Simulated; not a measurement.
A series of calculations on In$_{31}$P$_{33}$

## 1. Relaxation

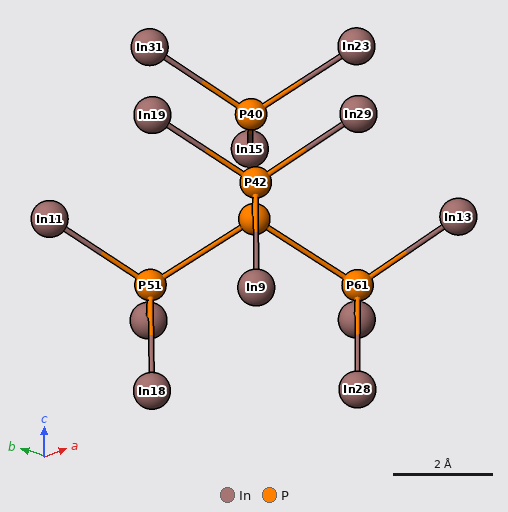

This is the input geometry for a relaxation of a defect cell of composition In$_{31}$P$_{33}$ (cell charge −1). The picture is a ball-and-stick view of the atoms within 4.2 Å of the atom that moves most (axes of the cell of the calculation (origin shifted)), seen from a free direction.

Level of theory: DFT, PBEsol, PAW, plane waves.

Settings: plane-wave cutoff 420 eV; k-point mesh 1 × 1 × 1; mesh shifted by (0.25, 0.25, 0.25); collinear spin; atoms relaxed in a fixed cell; force threshold 0.03 eV/Å; at most 80 steps.

```
CELL_PARAMETERS angstrom
11.75602 0.00000 0.00000
0.00000 11.75602 0.00000
0.00000 0.00000 11.75602
ATOMIC_POSITIONS crystal
In 0.99958 0.00264 0.00119
In 0.99870 0.99805 0.49827
In 0.99669 0.49761 0.99975
In 0.00147 0.50071 0.50315
In 0.49817 0.99966 0.00240
In 0.49918 0.00089 0.50035
In 0.50054 0.50052 0.99615
In 0.24942 0.25267 0.00041
In 0.24895 0.24880 0.49942
In 0.25207 0.75404 0.99826
In 0.25184 0.74779 0.49963
In 0.75198 0.24800 0.00270
In 0.74851 0.25030 0.50075
In 0.75224 0.74874 0.00037
In 0.74883 0.75135 0.49979
In 0.24895 0.99916 0.25147
In 0.24827 0.99907 0.75142
In 0.25054 0.50084 0.24759
In 0.25077 0.49997 0.75125
In 0.75171 0.99689 0.24789
In 0.75102 0.99991 0.74861
In 0.75229 0.49795 0.25007
In 0.75068 0.49719 0.74977
In 0.99926 0.24893 0.25156
In 0.00189 0.24911 0.74644
In 0.99778 0.74828 0.24789
In 0.99842 0.74986 0.74787
In 0.49824 0.24881 0.24952
In 0.50169 0.24963 0.75147
In 0.49880 0.75084 0.25025
In 0.49696 0.74642 0.75104
P 0.49880 0.49684 0.49866
P 0.12395 0.12721 0.12774
P 0.12299 0.12158 0.62618
P 0.12333 0.62570 0.12524
P 0.12506 0.62404 0.62284
P 0.62448 0.12516 0.12206
P 0.62338 0.12443 0.62534
P 0.62333 0.62732 0.12311
P 0.62318 0.62587 0.62617
P 0.37375 0.37447 0.12571
P 0.37686 0.37475 0.62725
P 0.37521 0.87659 0.12499
P 0.37514 0.87596 0.62690
P 0.87388 0.37495 0.12721
P 0.87604 0.37637 0.62513
P 0.87638 0.87735 0.12738
P 0.87491 0.87343 0.62175
P 0.37599 0.12592 0.37575
P 0.37016 0.12537 0.87684
P 0.37494 0.62564 0.37807
P 0.37837 0.62384 0.87569
P 0.87718 0.12462 0.37299
P 0.87703 0.12510 0.87366
P 0.87548 0.62755 0.37439
P 0.87470 0.62402 0.87447
P 0.12747 0.37428 0.37523
P 0.12303 0.37626 0.87554
P 0.12473 0.87629 0.37417
P 0.12308 0.87598 0.87481
P 0.62407 0.37095 0.37723
P 0.62700 0.37325 0.87730
P 0.62389 0.87433 0.37143
P 0.62451 0.87436 0.87673
```

> What does the optimiser find from here?

Over 8 accepted moves (10 points after the start) the energy falls by 0.803 eV per cell of the calculation. The largest force component goes from 0.8 to 0.01 eV/Å. The line search rejected the trial step at point 9 of the run, counted from 0. 1 step only repeated the SCF at the same geometry. The largest move is that of P32, 1.03 Å along [−1 −1 −1]. Largest moves by element: P 1.03 Å, In 0.18 Å. The cell stays as it was. Near-neighbour distances that change, for instance: P32–P40 2.586 → 3.280 Å, P32–P42 2.530 → 2.316 Å, In11–P51 2.490 → 2.573 Å, In13–P61 2.502 → 2.573 Å. Among the angles between lasting bonds that change: In28–P61–P32 108.9° → 86.1°, In9–P42–P32 107.8° → 86.1°, In22–P61–P32 109.1° → 121.6°.

The end point in the same view:

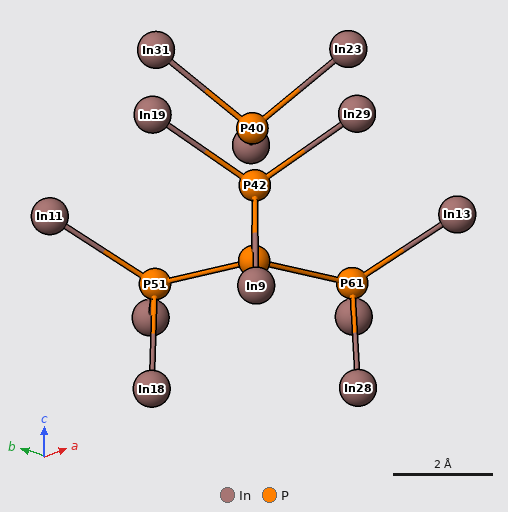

Limits of the set-up: the cell is charged, on a uniform background, and energies carry no finite-size correction.

## 2. Relaxation

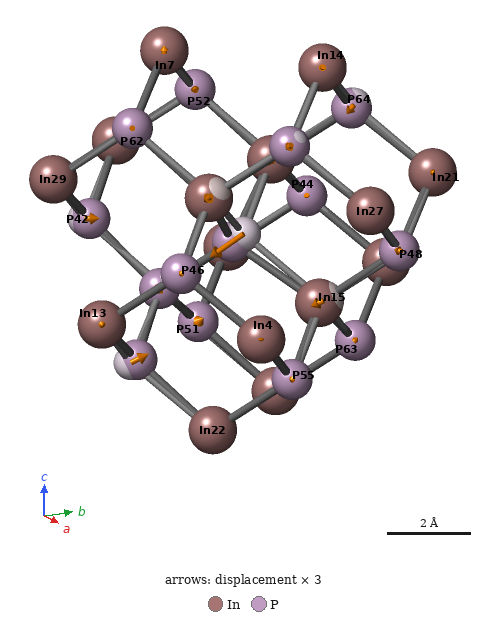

This is a relaxation of a defect cell of composition In₃₁P₃₃. The starting structure is drawn faded, the final one solid; orange arrows show the displacements, magnified 3 times.

Style: ball-and-stick. Shown: the atoms within 5.0 Å of the atom that moves most (axes of the cell of the calculation (origin shifted)), slightly off an axis.

Theory: DFT, PBEsol, PAW, plane waves. (plane-wave cutoff 420 eV; k-point mesh 1 × 1 × 1; mesh shifted by (0.25, 0.25, 0.25); no spin polarisation; atoms relaxed in a fixed cell; force threshold 0.03 eV/Å; at most 80 steps)

> Which element moves most?

Phosphorus: up to 0.36 Å, against 0.12 Å for indium.

> What did the optimiser do to the structure, and how much energy did it gain?

Over 4 geometry steps the energy falls by 0.619 eV per cell of the calculation. Largest force component: 0.78 eV/Å at the start, 0.0075 eV/Å at the end. The largest move is that of a P atom, 0.36 Å along [−1 −1 −1]. By element the largest moves are P 0.36 Å, In 0.12 Å. The lattice vectors keep their values. Near-neighbour distances that change, for instance: P–P 2.586 → 2.328 Å, P–P 2.529 → 2.420 Å, In–P 2.523 → 2.626 Å, In–P 2.562 → 2.628 Å. Among the angles between lasting bonds that change: In–P–In 110.7° → 103.9°, In–P–In 110.1° → 103.9°, P–In–P 108.3° → 114.3°.

## 3. Defect

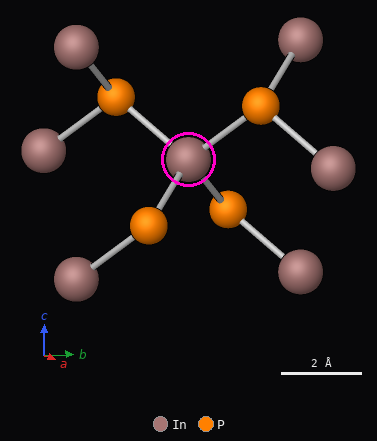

Perfect InP. A ball-and-stick model of the atoms within 4.6 Å of one point, in a slice 4.2 Å thick across the line of sight, seen from a free direction.

Level of theory: DFT, PBEsol, PAW, plane waves. (plane-wave cutoff 420 eV; k-point mesh 1 × 1 × 1; mesh shifted by (0.25, 0.25, 0.25); collinear spin) Fermi-Dirac smearing of 0.01 eV. A uniform background neutralises the charged cell. The axes drawn are those of the host's conventional cell.

An indium atom is replaced by phosphorus at the ringed place, in charge state −2. The supercell has 64 sites, and the atoms are relaxed at the host's cell.

Question: Predict the relaxed surroundings of the defect.

Answer: In the host the In atom has 4 P at 2.55 Å; the P atom ends with 3 P at 2.32 Å. Of the host's atoms, a phosphorus atom moves furthest from its site, by 0.33 Å. The P atom itself moves about 1.13 Å from where it was put, the exact value depending on how a shift of the host is counted. The cell ends without a net magnetic moment.

The relaxed defect, seen from the same direction:

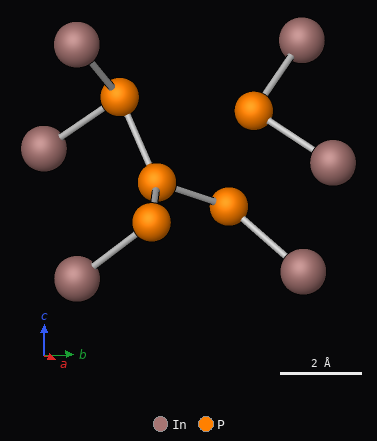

Limits of the set-up: the cell is charged, on a uniform background, and energies carry no finite-size correction.

Run times: 3 timed runs behind this (PBEsol relaxation; inputs of 64 atoms) took 4.8 to 12 s of wall time each, on one NVIDIA GB200 GPU, with 8 threads of Arm Neoverse V2. Launch command: `dft run in.yaml --threads 8 --pin off --max-ram 118750MiB --runs-dir r --events-out ev --progress --plain --backend cuda --devices 0, --max-vram 170GiB`. The machines were shared, and the program was a development build.
